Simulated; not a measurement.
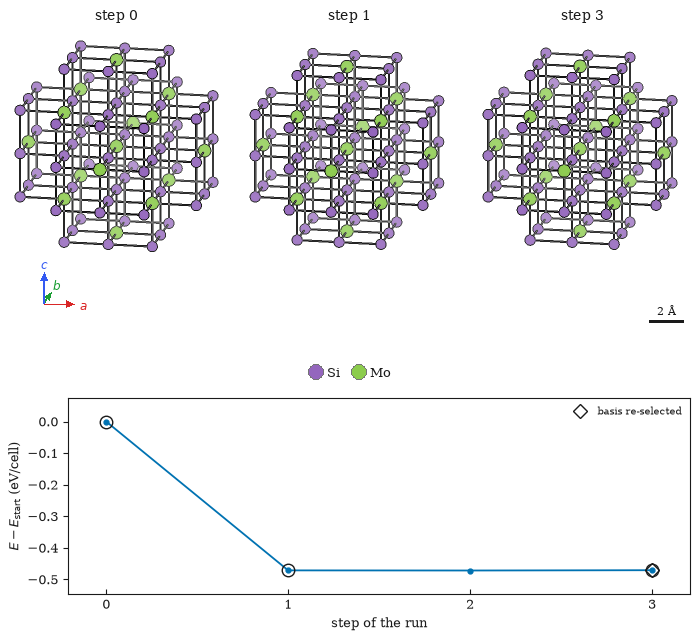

Frames of a relaxation of a crystal of Si3Mo (a generated structure, set up in Im-3m) (coarse preliminary run), marked on the history of the run. Style: ball-and-stick. Shown: the conventional cell (2 times the calculation's cell), slightly off an axis. Lengths and directions refer to the drawn axes.

Computed with DFT PBE, scalar-relativistic, plane waves, PAW.

Input file:
```yaml
crystal:
  lattice:
    - [-2.68358552, 2.68358552, 2.68358552]
    - [2.68358552, -2.68358552, 2.68358552]
    - [2.68358552, 2.68358552, -2.68358552]
  atoms:
    - { symbol: Si, position: [0.0, 0.5, 0.5] }
    - { symbol: Si, position: [0.5, 0.0, 0.5] }
    - { symbol: Si, position: [0.5, 0.5, 0.0] }
    - { symbol: Mo, position: [0.0, 0.0, 0.0] }
basis:
  ecutwfc: 420
kpoints:
  mp_grid: { grid: [4, 4, 4] }
hamiltonian:
  xc: pbe
scf:
  occupations: { method: gaussian, width: 0.1 }
  lower_state_search: "off"
output:
  forces: true
  stress: true
  eigenvalues: true
relax:
  adjacent_minimum: "off"
  f_tol: 0.04
  max_steps: 70
  cell: { stress_tol: 0.4 }
```

Launched with:
```bash
dft run input.yaml --threads 1 --pin off --max-ram 2560MiB --backend cpu --events-out ev --progress --plain --runs-dir out
```

Question: What happens along the run?

Answer: After 2 accepted moves (3 points after the start) the energy has fallen by 0.471 eV per cell of the calculation. All forces vanish by symmetry, so only the cell relaxes. The pressure goes from −12.67 to −0.15 GPa. The SCF was repeated once at an unchanged geometry on a basis and grid sized afresh for the cell, which shifted the energy by 1.0 meV per cell of the calculation at most. No atom moves by more than 0.005 Å relative to the cell. Cell: a = b = c 5.367 → 5.115 Å (−4.7 %). Volume −13.4 %. Some distances before and after: Si1–Si2 2.684 → 2.557 Å, Si1–Mo4 2.684 → 2.557 Å. The space group stays Im-3m (No. 229). Energy changes below include the shifts from bases selected anew. From step 0 to 1: volume −13.9 %, energy −0.471 eV per cell of the calculation. From step 1 to 3: volume +0.6 %, energy +0.6 meV per cell of the calculation.

The PBE cell relaxation behind this (4 atoms in its input) took 4.5 s on one thread of Intel Xeon at 2.7 GHz, with a peak memory of 0.35 GiB. The host was shared, and the program was a development build.
